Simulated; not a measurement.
A series of calculations on Te₃₁Pb₃₃

## 1. Relaxation

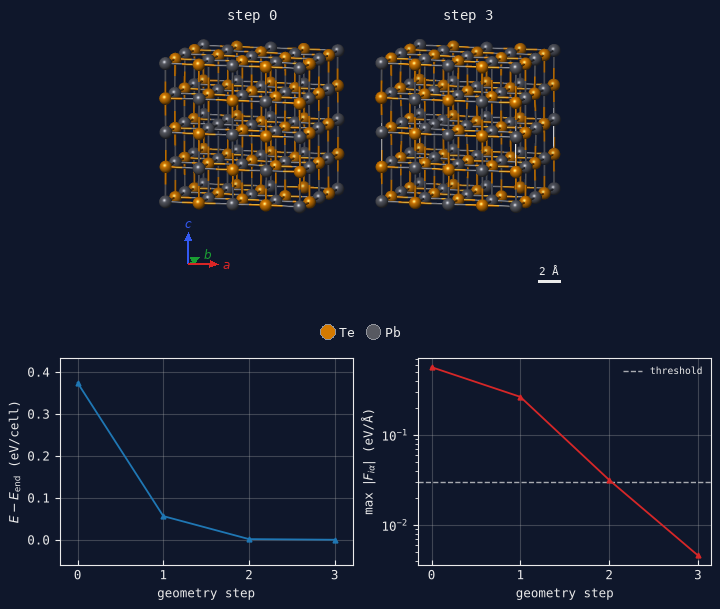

First and last geometry of a relaxation of a defect cell of composition Te31Pb33 (cell charge −2), with the history of the run. Style: ball-and-stick. Shown: the cell of the calculation, slightly off an axis.

Level of theory: DFT, PBEsol, PAW, plane waves. (plane-wave cutoff 420 eV; k-point mesh 1 × 1 × 1; mesh shifted by (0.25, 0.25, 0.25); no spin polarisation; atoms relaxed in a fixed cell; force threshold 0.03 eV/Å; at most 80 steps)

### Read the history and describe the run.

It converged. The atom that moves furthest is a Pb atom (0.15 Å roughly along [3 1 0]). By element the largest moves are Pb 0.15 Å, Te 0.08 Å. The cell stays as it was. Some distances before and after: Pb–Te 3.193 → 3.350 Å, Pb–Pb 3.242 → 3.090 Å, Pb–Pb 3.219 → 3.090 Å, Pb–Te 3.233 → 3.353 Å. Bond angles that change, for instance: Pb–Te–Pb 90.0° → 84.2°, Pb–Te–Pb 90.7° → 85.4°, Pb–Te–Pb 89.3° → 84.1°. The energy falls by 0.374 eV per cell of the calculation in 3 geometry steps. The largest force component goes from 0.57 to 0.0046 eV/Å. The run took 5.9 s on 1 × NVIDIA GB200 with 8 threads of Arm Neoverse-V2, peak memory 2.2 GiB.

Limits of the set-up: the cell is charged, on a uniform background, and energies carry no finite-size correction.

## 2. Relaxation

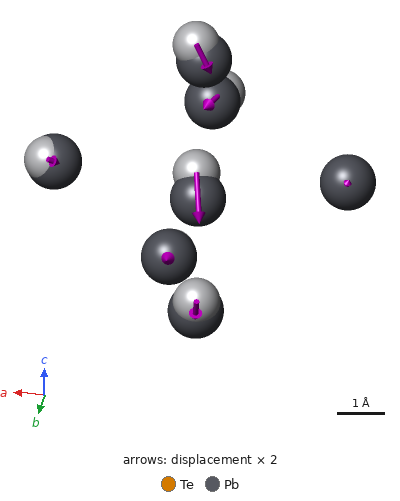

A relaxation of a defect cell of composition Te31Pb33. The starting structure is drawn faded, the final one solid; purple arrows show the displacements, 2 times their true length.

The picture is a ball-and-stick view of the atoms within 4.2 Å of the atom that moves most (axes of the cell of the calculation (origin shifted)), seen from a free direction.

Method: DFT, PBEsol, PAW, plane waves. Settings: plane-wave cutoff 420 eV; k-point mesh 1 × 1 × 1; mesh shifted by (0.25, 0.25, 0.25); no spin polarisation; atoms relaxed in a fixed cell; force threshold 0.03 eV/Å; at most 80 steps.

### What did the optimiser do to the structure, and how much energy did it gain?

Over 6 geometry steps the energy falls by 0.335 eV per cell of the calculation. Largest force component: 0.22 eV/Å at the start, 0.016 eV/Å at the end. The atom that moves furthest is a Pb atom (0.57 Å along [−1 3 −3]). Largest moves by element: Pb 0.57 Å, Te 0.31 Å. The cell stays as it was.

## 3. Defect

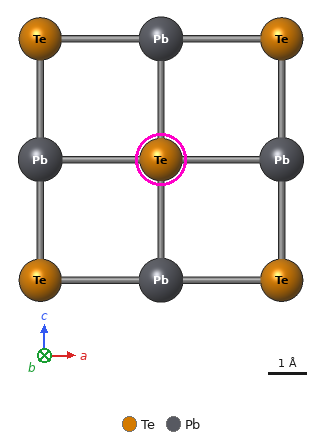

Perfect TePb. A ball-and-stick model of the atoms within 5.4 Å of one point, in a slice 3.4 Å thick across the line of sight, seen along the b axis.

Computed with DFT, PBEsol, PAW, plane waves. Set-up: plane-wave cutoff 420 eV; k-point mesh 1 × 1 × 1; mesh shifted by (0.25, 0.25, 0.25); no spin polarisation. Fermi-Dirac smearing of 0.01 eV. The axes drawn are those of the host's conventional cell.

A tellurium atom is replaced by lead at the ringed place, in charge state 0. The supercell has 64 sites, and the atoms are relaxed at the host's cell.

**How do the neighbours respond?**

In the host the Te atom has 6 Pb at 3.22 Å; the Pb atom ends with 6 Pb at 3.22 to 3.27 Å. Of the host's atoms, a lead atom moves furthest from its site, by 0.43 Å. The Pb atom itself moves about 0.58 Å from where it was put, the exact value depending on how a shift of the host is counted.

The relaxed defect, seen from the same direction:

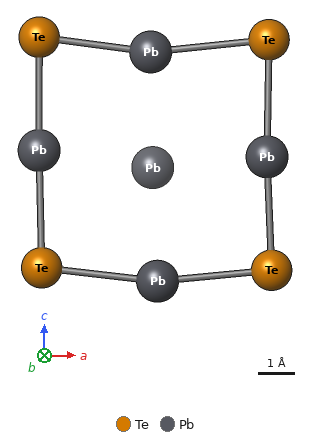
